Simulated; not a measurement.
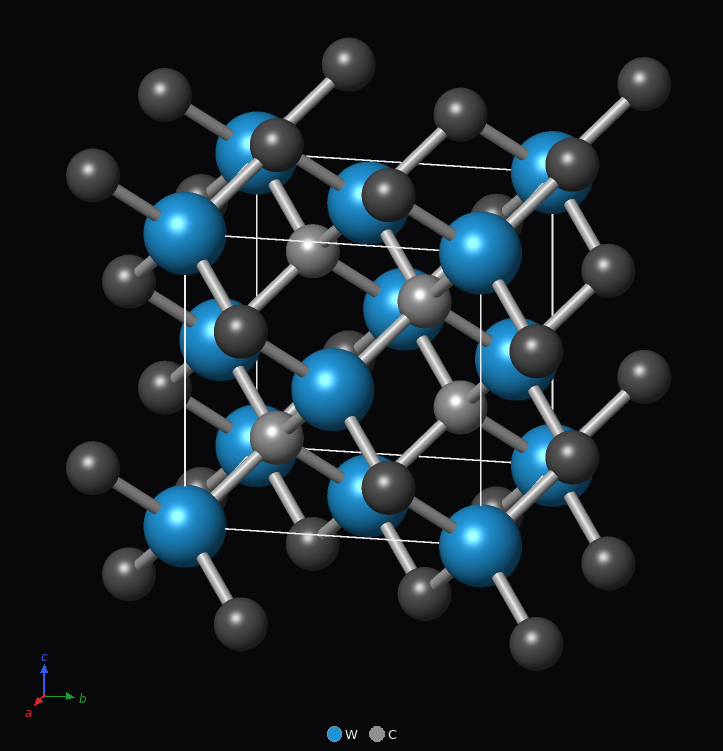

The figure gives a ball-and-stick picture of the atoms, viewed slightly off an axis. The conventional unit cell is outlined; an atom on or near a face, edge or corner is repeated at each equivalent position. Periodic images bonded to atoms of the box are shown as well, in fainter colours. Cell: a = 4.70 Å, b = 4.70 Å, c = 4.70 Å, α = 90.00°, β = 90.00°, γ = 90.00°.

The structure comes from a structure type filled with these elements by a generator (whether the compound takes this form wasn't checked). Earlier steps of the study may have refined or changed the cell and positions. It went into a calculation with the program.

Summary of the structure:

Answer. The formula is WC. It belongs to space group F-43m (No. 216) and has a face-centred cubic lattice. This arrangement goes by the name zinc blende (sphalerite type). The cell comprises 4 formula units: 4 W, 4 C. Each W atom is coordinated by four C in a tetrahedral arrangement at about 2.0 Å. Around each C lie four W in a tetrahedral arrangement at about 2.0 Å. Not all metal-metal contacts are counted. The bonds build a three-dimensional framework.

Theory: DFT PBE, scalar-relativistic, plane waves, PAW. Numerical settings: plane waves up to 420 eV, k-points about 0.12 Å⁻¹ apart, Gaussian smearing of 0.1 eV, no spin polarisation.

What is the electronic character?

Answer. A metal: bands cross the Fermi level.

Give the Bader charge of each element.

Answer. W +1.53 e; C -1.53 e.

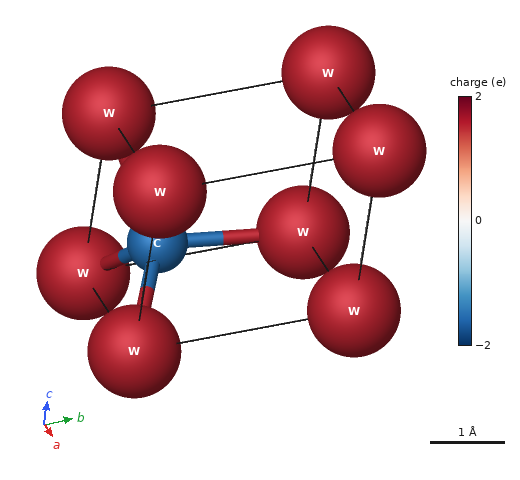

The atoms coloured by those charges. The run's cell of 2 atoms is drawn, so axes and origin can differ from the first picture.

Is the structure relaxed at this level of theory?

Answer. Yes. All forces vanish to within 0.01 eV/Å. The pressure is 0.0 GPa, close to zero.

Cost: the PBE single point behind this (2 atoms in its input) needed 46 s on one thread of Arm Neoverse V1, with a peak memory of 0.38 GiB. Command: `dft run input.yaml --threads 1 --pin off --max-ram 2048MiB --backend cpu --events-out ev --progress --plain --runs-dir out`. The host was shared with other jobs. The program was a development build.
